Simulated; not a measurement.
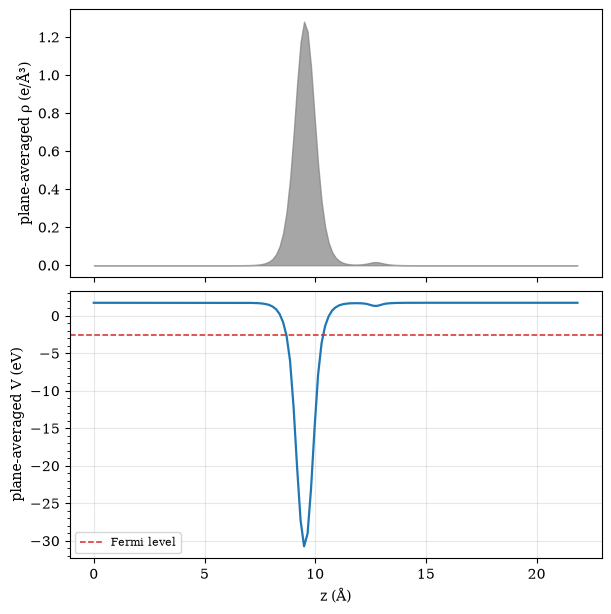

*HC$_{24}$ (slab). Plane average of the electrostatic potential energy of an electron and of the valence pseudo-density across the slab.*

The calculation used DFT PBE+D3(BJ), scalar-relativistic, plane waves, PAW.

The density is the valence pseudo-density of a PAW calculation; it isn't the true density close to the nuclei.

Q: How far above the Fermi level of the calculation is the vacuum level?

A: 4.2 eV.

Q: How thick is the slab, and how wide the vacuum?

A: The outermost nuclei are 3.2 Å apart, in 2 atomic planes; the rest of the cell's height, 18.8 Å, is vacuum.

Time and hardware: a run of the PBE+D3(BJ) relaxation behind this took 95 s of wall time on 8 threads of Arm Neoverse N1. Shared host; development build.
